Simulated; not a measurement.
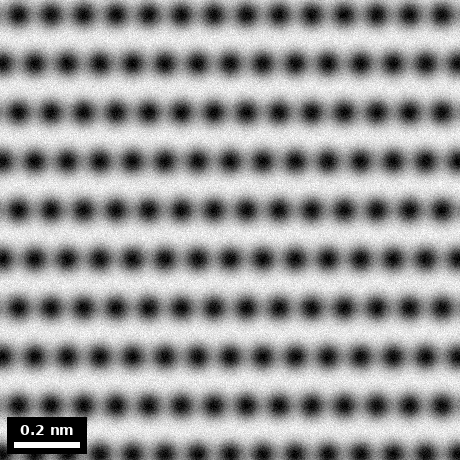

Phase-contrast TEM-like image of Ga (Fm-3m, No. 225) along [221]. Simulated in the weak-phase-object approximation with neutral-atom potentials: 300 kV, Cs = 10 µm, defocus −53 Å (negative is underfocus), defocus spread 15 Å, aperture 1.62 1/Å. Shot noise was added. Structure: the geometry given to an electronic-structure calculation, possibly off equilibrium; the starting structure was generated, so it need not be a known form of this composition.

**Do the atom columns appear dark or bright, and why?**

Dark. With positive Cs and underfocus sin χ is negative over the pass band, so the strongest columns (Ga) come out darker than the background.

**What point resolution do these settings give, and which lattice spacings pass?**

About 0.6 Å (0.66 |Cs|^(1/4) λ^(3/4) with λ = 0.0197 Å). The spacings that carry visible contrast are {220} at 1.49 Å, {420} at 0.94 Å.

The HSE06 single point behind this took 1.7 min (wall time) on 4 threads (processor not recorded). The program was a development build.
